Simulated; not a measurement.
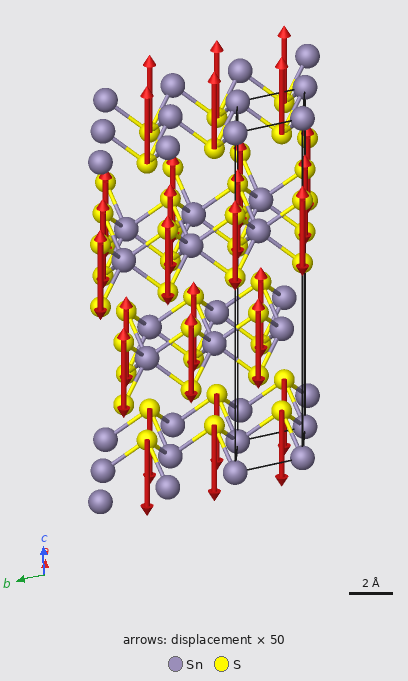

This is a relaxation of solid SnS2 (built on the 3R (MoS2) bulk type). The starting structure is drawn; red arrows show the displacements (the part carried along by the change of the cell is left out), magnified 50 times.

The picture is a ball-and-stick view of the conventional cell (3 times the calculation's cell), repeated 2 × 3 × 1 with one cell outlined, seen from a free direction. Lengths and directions refer to the drawn axes.

Level of theory: DFT, r2SCAN+rVV10, plane waves, PAW.

Input file:
```yaml
crystal:
  lattice:
    - [1.7970434321, 1.0375235093, 5.8348707425]
    - [-1.7970434321, 1.0375235093, 5.8348707425]
    - [0.0, -2.0750470186, 5.8348707425]
  atoms:
    - { symbol: Sn, position: [-8.52924e-05, -8.52924e-05, -8.52924e-05] }
    - { symbol: S, position: [0.4255117842, 0.4255117842, 0.4255117842] }
    - { symbol: S, position: [0.2412401749, 0.2412401749, 0.2412401749] }
kpoints:
  mp_grid: { grid: [8, 8, 8] }
hamiltonian:
  xc: r2scan
  dispersion: rvv10
scf:
  occupations: { method: fermi_dirac, width: 0.02 }
relax:
  f_tol: 0.005
  cell: {}
```

Launched with:
```bash
dft run input.yaml --threads 2 --pin off --max-ram 2211MiB --backend cpu --events-out ev --progress --plain --runs-dir out
```

What happened in the run?

Over 4 accepted moves (6 points after the start) the energy falls by 6.2 meV per atom. Largest force component: 0.28 eV/Å at the start, 0.0036 eV/Å at the end. The pressure goes from −0.32 to −0.01 GPa. The line search rejected the trial step at point 1 of the run, counted from 0. The SCF was repeated once at an unchanged geometry on a basis and grid sized afresh for the cell, which shifted the energy by 0.1 meV per atom at most. The atom that moves furthest relative to the cell is S2 (0.080 Å along +c). By element the largest moves are S 0.080 Å, Sn 0.002 Å. The drawn cell changes as follows: a = b 3.594 → 3.579 Å (−0.4 %), c 17.505 → 18.243 Å (+4.2 %); the volume changes by +3.4 %. Near-neighbour distances that change, for instance: Sn1–S2 2.629 → 2.614 Å. The space group stays R3m (No. 160).

Run time: the r2SCAN+rVV10 relaxation behind this (3 atoms in its input) took 78 s of wall time on 2 threads of Arm Neoverse V2, with a peak memory of 0.64 GiB. The host was shared, so the time is rough. The program was a development build.
